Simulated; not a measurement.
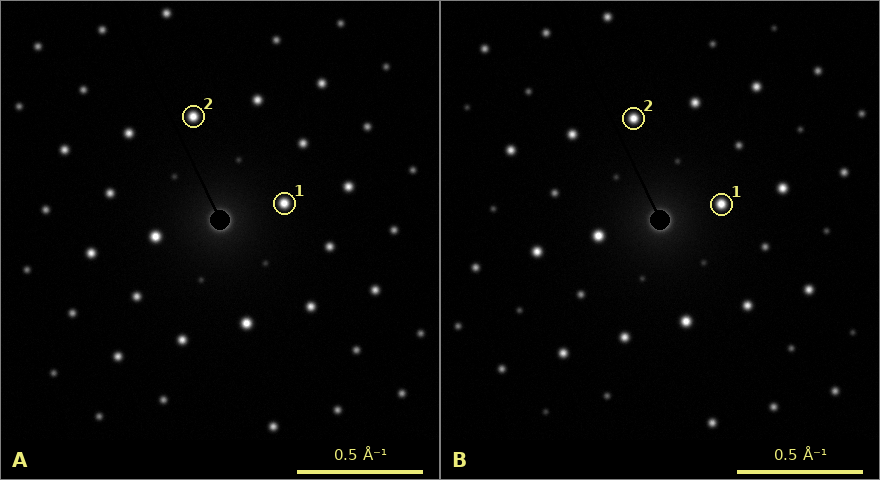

Kinematic electron diffraction patterns (120 kV, B = 0.5 Å², same scale) along [011] of the run's own cell, for the start and the end of one relaxation of In2O with the program, DFT PBE, scalar-relativistic, plane waves, PAW. k mesh 14×14×14. The start is a generated model structure, and the relaxation ends in the nearest stationary point of its symmetry, not necessarily the ground state. Spot 1 is -1 -1 1 and spot 2 is 1 -1 1 in both.

Start structure:

```
In O
1.0
    -2.37107    2.37107    3.91701
     2.37107   -2.37107    3.91701
     2.37107    2.37107   -3.91701
In O
2 1
Direct
  0.73945 0.73945 0.00000
  0.26055 0.26055 0.00000
  0.00000 0.00000 0.00000
```

Which pattern belongs to the start structure, and which to the relaxed one?

B is the start: its cell gives d(1) = 3.917 Å, d(2) = 2.371 Å and an angle of 90.0°. A is the relaxed structure, with d(1) = 3.740 Å (-4.5 %), d(2) = 2.328 Å (-1.8 %) and 90.0°.

Name reflections whose intensity changes strongly on relaxation.

2 3 -3 goes from 1 to 9.8 % of the strongest spot; 1 2 -2 goes from 6.6 to 24 % of the strongest spot.

What did the relaxation do to the structure and the energy?

The volume changed by -8.0 % to 27.02 Å³ an atom; with the mean shift removed, the atoms moved by up to 0.11 Å relative to the cell; the space group stayed I4/mmm (No. 139); the free energy fell by 3.7 meV an atom. Relaxed cell: a = 4.982 Å, b = 4.982 Å, c = 4.982 Å, α = 124.30°, β = 124.30°, γ = 82.70°.

Timing: the PBE cell relaxation behind this (3 atoms in its input) needed 6.3 min (wall time) on one thread of Intel Xeon Platinum 8259CL (Skylake/Cascade Lake), with a peak memory of 0.68 GiB. The command was `dft run input.yaml --threads 1 --pin off --max-ram 2560MiB --backend cpu --events-out ev --progress --plain --runs-dir out`. The host was shared, and the program was a development build.
